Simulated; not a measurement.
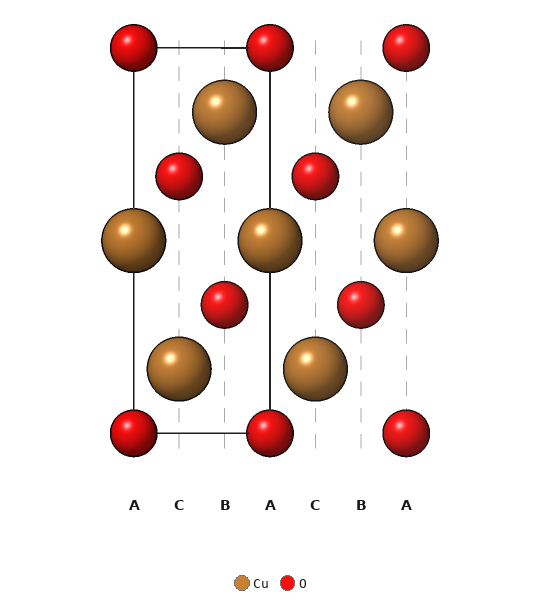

Projection along an edge of the hexagonal mesh, stacking direction [111] upwards. The dashed lines mark the three columns A (0, 0), B (1/3, 2/3) and C (2/3, 1/3). The box is the hexagonal cell of the face-centred cubic lattice. The sequence starts with the first layer at or above the cell's origin.

System CuO; source of the atomic positions: coordinates from a relaxation with the program, DFT PBE, scalar-relativistic, plane waves, PAW; the starting structure was generated, so it need not be a known form of this composition.

List the layers of one repeat.

O(A) – Cu(C) – O(B) – Cu(A) – O(C) – Cu(B) (six layers in 7.35 Å).

How are the O layers alone stacked?

O layers alone: ABC, the cubic close-packed type.

Which positions between or in the O layers do the other atoms fill?

Cu: three octahedral sites in each hexagonal cell.

Heights of the layers:

```
layer  atoms (column)  height (Å)  to next (Å)
    1            O(A)        0.00         1.23
    2           Cu(C)        1.23         1.22
    3            O(B)        2.45         1.23
    4           Cu(A)        3.68         1.23
    5            O(C)        4.90         1.22
    6           Cu(B)        6.13         1.23
```

The PBE cell relaxation behind this (2 atoms in its input) took 29 s of wall time on one thread of Arm Neoverse V1, with a peak memory of 0.38 GiB. Command: `dft run input.yaml --threads 1 --pin off --max-ram 2048MiB --backend cpu --events-out ev --progress --plain --runs-dir out`. The host was shared, so the time is rough. The program was a development build.
